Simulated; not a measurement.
Mo (Pm-3m, No. 221): coordinates from a relaxation with DFT r2SCAN, scalar-relativistic, plane waves, PAW; the starting structure was generated, so it need not be a known form of this composition.

```cif
data_structure
_symmetry_space_group_name_H-M 'P 1'
_symmetry_Int_Tables_number 1
_cell_length_a 2.5917
_cell_length_b 2.5917
_cell_length_c 2.5917
_cell_angle_alpha 90.000
_cell_angle_beta 90.000
_cell_angle_gamma 90.000
_cell_volume 17.41
loop_
_atom_site_label
_atom_site_type_symbol
_atom_site_fract_x
_atom_site_fract_y
_atom_site_fract_z
_atom_site_occupancy
Mo1 Mo 0.00000 0.00000 0.00000 1
```

### What will a Z-contrast image along [111] show? The image is simulated as a sum over atoms of Z^1.7, blurred by a 1.09 Å probe (no channelling). The probe carries 25 % of its weight in a tail 2.5 times as wide. Shot noise was added.

The columns repeat on a hexagonal net with a repeat of 2.12 Å (plane group p6mm). All columns are alike (Mo). The shortest distance between visible columns is 2.12 Å in projection. Along the beam the structure repeats every 4.49 Å.

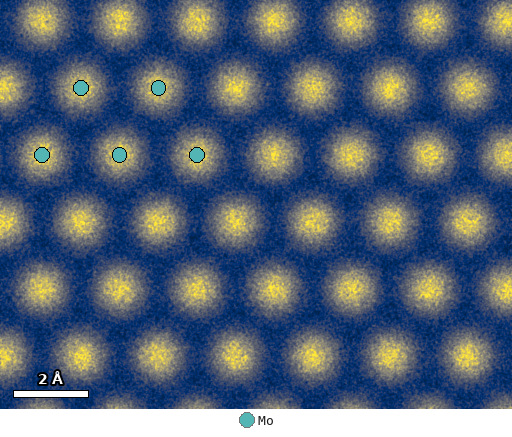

The simulated image, with the columns of the model marked in one corner.

The r2SCAN cell relaxation behind this took 22 s on one thread (processor not recorded). The program was a development build.
